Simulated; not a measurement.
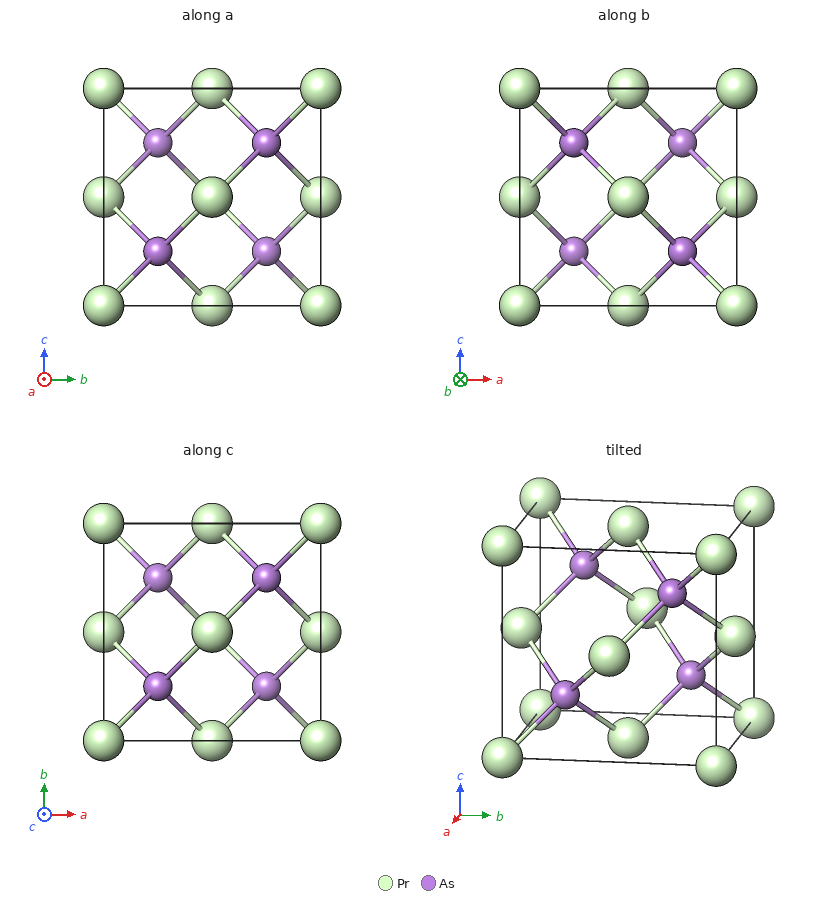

Ball-and-stick representation of a periodic structure, projected along the a axis, along the b axis, along the c axis and slightly off an axis. Lines trace the edges of the conventional unit cell.

Lattice parameters: a = 6.658 Å, b = 6.658 Å, c = 6.658 Å, α = 90.00°, β = 90.00°, γ = 90.00°.

Q: Convert the drawing into a table of Wyckoff sites.

A: Space group F-43m (No. 216).
```
atom  site       x       y       z
  Pr    4a  0.0000  0.0000  0.0000
  As    4d  0.2500  0.2500  0.7500
```

Starting structure: a structure type filled with these elements by a generator (whether the compound takes this form wasn't checked). The cell was then strained or its atoms displaced on purpose. The program was used for an electronic-structure calculation on it.

Timing: the PBEsol single point behind this (2 atoms in its input) took 46 s (wall time) on 4 threads (processor not recorded). The program was a development build.
